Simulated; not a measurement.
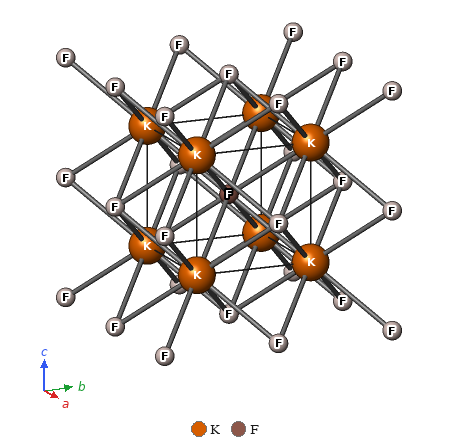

Drawn in the ball-and-stick manner and seen slightly off an axis. The edges of the conventional unit cell are marked. Every bond is drawn to its end, so some atoms lie outside the box, in fainter colours.

KF, caesium chloride (CsCl, B2) type, space group Pm-3m (No. 221), a = 3.179 Å, b = 3.179 Å, c = 3.179 Å, α = 90.00°, β = 90.00°, γ = 90.00°. The structure comes from a structure type filled with these elements by a generator (whether the compound takes this form wasn't checked). Earlier steps of the study, as a rule a relaxation of our own, may have changed the cell and positions, so they can lie some per cent off the listed ones. A calculation with the program used it as input.

This one geometry was computed with an electronic-structure code (DFT, plane waves, PAW) at six levels of theory: LDA, r2SCAN0, Hartree-Fock, dielectric-dependent PBE0 (fraction 1/eps_inf of PBE), PBE0 and HSE06. It was relaxed beforehand with r2SCAN.

Which level gives the highest pressure at this volume, and what does that say about its equilibrium volume?

Answer. Highest: Hartree-Fock (3.4 GPa), which points to the largest equilibrium volume. Lowest, with the smallest volume: LDA (-3.8 GPa). Levels within 0.5 GPa of each other can't be told apart.

How does the band gap change with the level of theory?

Answer. LDA: a gap of 6.46 eV, indirect; HSE06: a gap of 8.92 eV, indirect; PBE0: a gap of 9.68 eV, indirect; r2SCAN0: a gap of 10.27 eV, indirect; dielectric-dependent PBE0 (fraction 1/eps_inf of PBE): a gap of 12.12 eV, indirect; Hartree-Fock: a gap of 18.83 eV, direct.

Collect the results in a table.

Answer.
| level | cutoff (eV) | k-mesh of the run's cell | gap (eV) | pressure (GPa) |
| --- | --- | --- | --- | --- |
| LDA | 420 | 8×8×8 | 6.46 | -3.8 |
| r2SCAN0 | 500 | 6×6×6 | 10.27 | -0.6 |
| Hartree-Fock | 420 | 6×6×6 | 18.83 | 3.4 |
| dielectric-dependent PBE0 (fraction 1/eps_inf of PBE) | 420 | 6×6×6 | 12.12 | 0.3 |
| PBE0 | 420 | 6×6×6 | 9.68 | 1.5 |
| HSE06 | 420 | 6×6×6 | 8.92 | 1.6 |

Gaps are taken on the k-mesh, the band path or extra points of each run.

Run times: 6 timed runs behind this (inputs of 2 atoms) took 0.78 to 42 s of wall time each (median 35 s), on 2 threads of Arm Neoverse V1. Of these: LDA single point, 0.78 s; PBE0 single point, 33 s; HSE06 single point, 33 s; r2SCAN0 single point, 42 s. Launch command: `dft run input.yaml --threads 2 --pin off --max-ram 2211MiB --backend cpu --events-out ev --progress --plain --runs-dir out`. This isn't a like-for-like benchmark. The hosts were shared, and the program was a development build.
